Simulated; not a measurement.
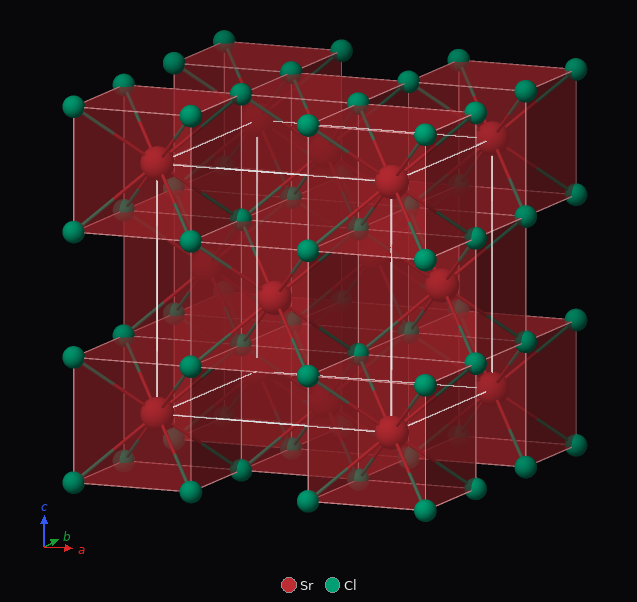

Figure: polyhedral view slightly off an axis. The lines enclose the conventional unit cell; boundary atoms appear with their images. Some atoms of the next cells are drawn as well. Cell: a = 7.04 Å, b = 7.04 Å, c = 7.04 Å, α = 90.00°, β = 90.00°, γ = 90.00°.

It goes back to a structure type known for this compound. Earlier steps of the study may have refined or changed the cell and positions. A calculation with the program used it as input.

What is this?

Answer. The formula is SrCl₂. It belongs to space group Fm-3m (No. 225) and has a face-centred cubic lattice. The arrangement is known as fluorite (CaF₂ type). The cell has 12 atoms, namely 4 Sr, 8 Cl. The polyhedra are SrCl8 cubes; they share edges. Each Sr atom is coordinated by eight Cl in a cubic arrangement at about 3.0 Å. Each Cl atom is coordinated by four Sr in a tetrahedral arrangement at about 3.0 Å.

The calculation used DFT PBE, scalar-relativistic, plane waves, PAW, with a basis cut at 420 eV, k-points about 0.19 Å⁻¹ apart, Gaussian smearing of 0.05 eV, no spin polarisation.

What is the electronic character?

Answer. An insulator at this level, with a gap of 5.24 eV, indirect.

How are the electrons shared out in a Bader analysis?

Answer. Sr +1.63 e; Cl -0.81 e.

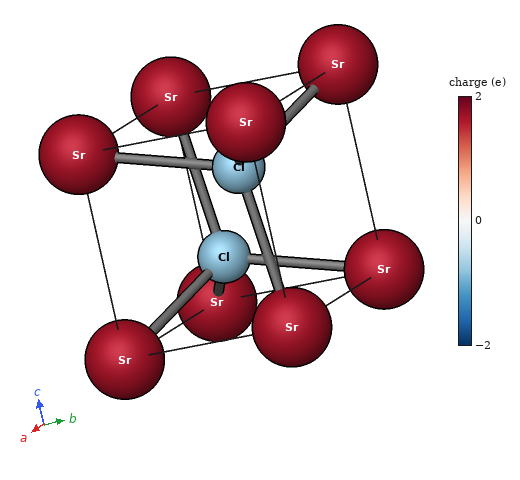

The atoms coloured by those charges. The run's cell of 3 atoms is drawn, so axes and origin can differ from the first picture.

Is the structure relaxed at this level of theory?

Answer. Yes. All forces vanish to within 0.01 eV/Å. The pressure is 0.0 GPa, close to zero.

Cost: the PBE single point behind this (3 atoms in its input) took 14 s (wall time) on 2 threads (processor not recorded). The program was a development build.
